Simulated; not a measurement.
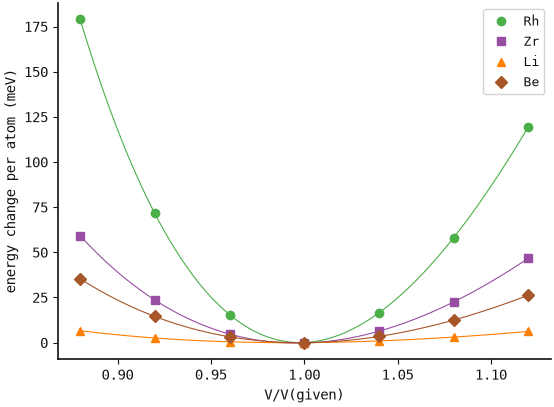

The figure shows the energy change per atom against V/V(given), with one curve for each element, for Be, Li, Rh and Zr (all in space group Fd-3m (No. 227)).

Method: plane-wave DFT, scalar-relativistic PAW made under PBE with cores redone for the functional, no dispersion; the given relaxed cell is scaled uniformly, energy at zero smearing counts from the unscaled cell, pressure at the given Fermi-Dirac smearing is positive in compression. Level: LDA, no spin polarisation.

- wave cutoff: 420 eV
- smearing width: 0.1 eV

Settings that differ: Rh: k mesh 11×11×11; Zr: k mesh 10×10×10; Li: k mesh 11×11×11; Be: k mesh 13×13×13; V(given) differs: Rh 19.60 Å³/atom, Zr 27.74 Å³/atom, Li 23.25 Å³/atom, Be 14.05 Å³/atom.

### Order the curves by fitted bulk modulus, smallest first.

Li 6, Zr 42, Be 48, Rh 164 GPa.

Run times: 28 timed runs behind this (inputs of 2 atoms) needed 0.28 to 1.7 s of wall time each (median 0.96 s), on 2 threads of Arm Neoverse V1 (where recorded). Some hosts were shared with other jobs. The program was a development build.
